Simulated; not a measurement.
Input file:

```
crystal:
  lattice:
    - [1.7255317146, 0.9962361999, 4.9172994497]
    - [-1.7255317146, 0.9962361999, 4.9172994497]
    - [0.0, -1.9924723999, 4.9172994497]
  atoms:
    - { symbol: Ni, position: [-3.14088e-05, -3.14088e-05, -3.14088e-05] }
    - { symbol: S, position: [0.4072587173, 0.4072587173, 0.4072587173] }
    - { symbol: S, position: [0.2594393581, 0.2594393581, 0.2594393581] }
kpoints:
  mp_grid: { grid: [6, 6, 6] }
  band_path:
    path:
      - [0.0, 0.0, 0.0]
      - [-0.5, -0.5, -0.5]
      - [-0.5, -0.1940306971, -0.8059693029]
      - [-0.1940306971, 0.1940306971, -0.5]
      - [0.0, 0.0, -0.5]
      - [0.0, 0.3470153486, -0.3470153486]
      - [-0.3470153486, 0.0, -0.6529846514]
      - [-0.5, 0.0, -0.5]
      - [0.25, 0.25, 0.25]
      - [-0.5, -0.3776122788, -0.6223877212]
    npoints: 1
hamiltonian:
  xc: hse06
scf:
  occupations: { method: fermi_dirac, width: 0.02 }
  n_extra_bands: 4
output:
  forces: true
  stress: true
  eigenvalues: true
  write_density: true
  write_potential: true
  elf: true
  volumetric_format: npy
```

Run with:

```sh
dft run input.yaml --threads 2 --pin off --max-ram 2211MiB --backend cpu --events-out ev --progress --plain --runs-dir out
```

Below, planes, directions and counts refer to the conventional cell (a = 3.45 Å, b = 3.45 Å, c = 14.75 Å, α = 90.00°, β = 90.00°, γ = 120.00°).

Space group R3m; started from the 3R (MoS2) bulk prototype, which need not be the ambient phase; not relaxed (largest force 0.4 eV/Å); computed without spin polarisation.

Computed with an electronic-structure code, DFT, HSE06, plane waves, PAW.

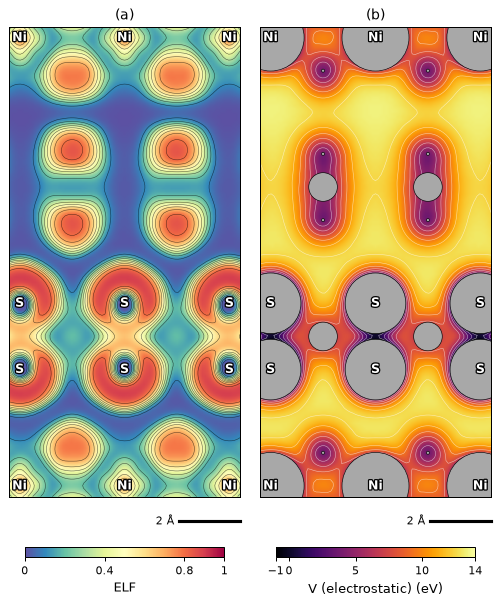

NiS2. (a) ELF; (b) electrostatic potential (local pseudopotential plus Hartree) felt by an electron on the (010) plane of the conventional cell. Grey discs cover the atomic cores in the potential map.

In a PAW calculation such maps are meaningful between the atoms, not at the nuclei.

### What do the fields say about this system?

The section cuts through Ni and S sites.
S–S (2.18 Å): the ELF peaks at about 0.70 between the atoms.
The features right at Ni lie inside the PAW spheres, where the map follows smoothed inner orbitals and isn't to be read closely.
Outside the cores the potential energy rises away from the atoms and is highest about 2.3 Å from the nearest atoms; its zero is arbitrary.

Run time: the HSE06 single point behind this (3 atoms in its input) took 2.4 min (wall time) on 2 threads of Arm Neoverse V1, with a peak memory of 1.8 GiB. The host was shared with other jobs. The program was a development build.
